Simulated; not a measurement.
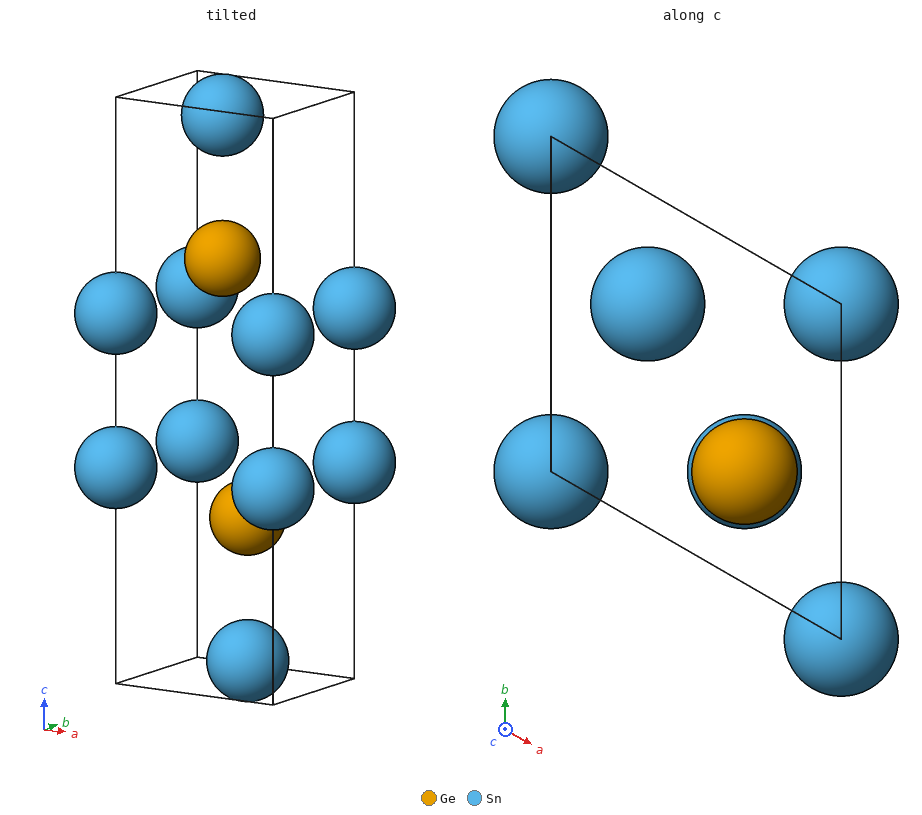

The image is a spheres-only drawing of a crystal, viewed slightly off an axis and along the c axis. Thin lines show the conventional unit cell, with boundary atoms drawn in all their periodic places.

Sn2Ge, space group P-3m1 (No. 164), a = 4.455 Å, b = 4.455 Å, c = 10.844 Å, α = 90.00°, β = 90.00°, γ = 120.00°. The cell started as a structure type filled with these elements by a generator (whether the compound takes this form wasn't checked). Earlier steps of the study may have refined or changed the cell and positions. It was run through an electronic-structure code as a DFT input.

This one geometry was computed with an electronic-structure code (DFT, plane waves, PAW) at four levels of theory: PBE with spin-orbit coupling, r2SCAN, PBE and HSE06. It was relaxed beforehand with r2SCAN.

> Which level gives the highest pressure at this volume, and what does that say about its equilibrium volume?

Highest: PBE with spin-orbit coupling (1.8 GPa) and PBE (1.9 GPa), which points to the largest equilibrium volume. Lowest, with the smallest volume: r2SCAN (0.0 GPa) and HSE06 (-0.1 GPa). Levels within 0.5 GPa of each other can't be told apart.

> How does the band gap change with the level of theory?

All levels give a metal.

> Collect the results in a table.

| level | cutoff (eV) | k-mesh of the run's cell | gap (eV) | pressure (GPa) |
| --- | --- | --- | --- | --- |
| PBE with spin-orbit coupling | 420 | 6×6×2 | metal | 1.8 |
| r2SCAN | 500 | 6×6×2 | metal | 0.0 |
| PBE | 420 | 6×6×2 | metal | 1.9 |
| HSE06 | 420 | 6×6×2 | metal | -0.1 |

Gaps are taken on the k-mesh, the band path or extra points of each run.

Time and hardware: 4 timed runs behind this (inputs of 6 atoms) needed 7.3 s to 1.8 min of wall time each, on 2 threads of AMD EPYC 7R13 (Zen 3), plus one NVIDIA H100 GPU for 2 of the runs. Of these: r2SCAN single point, 7.3 s on 2 threads; PBE band structure, 8 s on 2 threads; HSE06 single point, 1.8 min on one NVIDIA H100 GPU, with 2 threads. This isn't a like-for-like benchmark. The hosts were shared with other jobs. The program was a development build.
